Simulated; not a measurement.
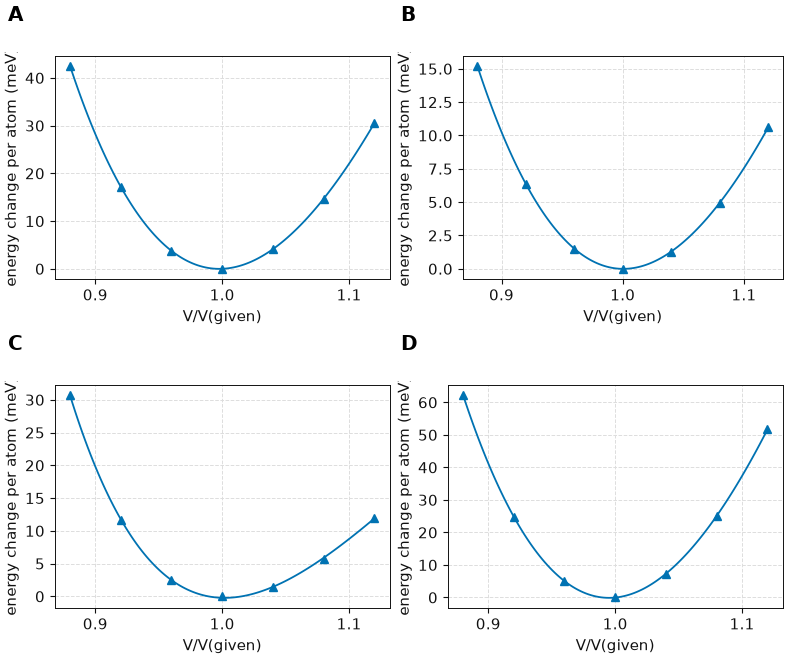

Each panel shows the energy change per atom against V/V(given) for one of these solids: Hg, Pm-3m (No. 221), 29.6 Å³/atom; Li, P6_3/mmc (No. 194), 20.2 Å³/atom; Lu, P6_3/mmc (No. 194), 29.1 Å³/atom; Mg, P6/mmm (No. 191), 23.3 Å³/atom.

Method: plane-wave DFT, scalar-relativistic PAW made under PBE with cores redone for the functional, no dispersion; the given relaxed cell is scaled uniformly, energy at zero smearing counts from the unscaled cell, pressure at the given Fermi-Dirac smearing is positive in compression. Level: PBE, no spin polarisation.

**Match the panels to the solids.**

A is Mg (energy change per atom from 0.00 meV to 42.55 meV, V0 23.24 Å³/atom, B0 34.1 GPa); B is Li (energy change per atom from 0.00 meV to 15.23 meV, V0 20.21 Å³/atom, B0 13.9 GPa); C is Hg (energy change per atom from 0.00 meV to 30.78 meV, V0 29.68 Å³/atom, B0 14.4 GPa); D is Lu (energy change per atom from 0.00 meV to 62.35 meV, V0 28.93 Å³/atom, B0 43.3 GPa).

Run times: 28 timed runs behind this (PBE equation of state) needed 1.4 to 52 s of wall time each (median 5.2 s), on one thread (processor not recorded). The program was a development build.
